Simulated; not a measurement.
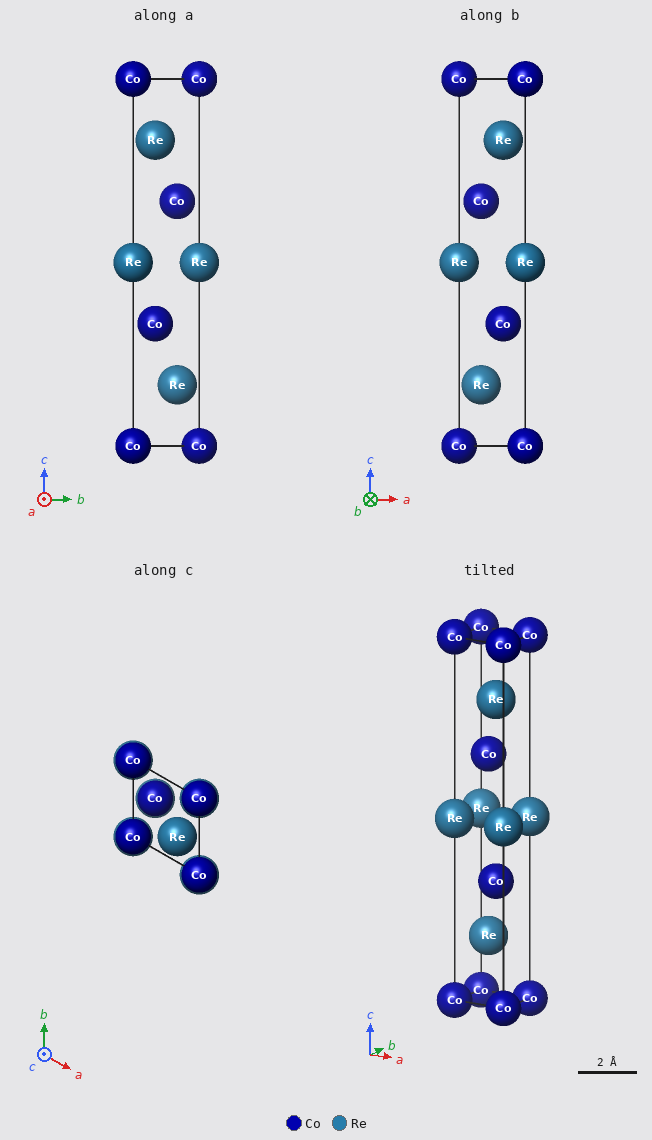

The crystal in a spheres-only representation, seen along the a axis, along the b axis, along the c axis and slightly off an axis. The lines enclose the conventional unit cell; boundary atoms appear with their images.

Lattice parameters: a = 2.651 Å, b = 2.651 Å, c = 12.723 Å, α = 90.00°, β = 90.00°, γ = 120.00°. Put a along x and b in the xy plane.

### From the views, write a POSCAR file.

```
Co Re
1.0
     2.651    0.000    0.000
    -1.325    2.296    0.000
     0.000    0.000   12.723
Co Re
3 3
Direct
  0.0000 0.0000 0.0000
  0.6667 0.3333 0.3333
  0.3333 0.6667 0.6667
  0.3333 0.6667 0.1667
  0.0000 0.0000 0.5000
  0.6667 0.3333 0.8333
```

Its origin is a structure type filled with these elements by a generator (whether the compound takes this form wasn't checked). This is the structure after a relaxation with DFT PBE, scalar-relativistic, plane waves, PAW.

The PBE cell relaxation behind this (2 atoms in its input) took 2.4 min of wall time on one thread of Arm Neoverse V1, with a peak memory of 0.56 GiB. The host was shared, and the program was a development build.
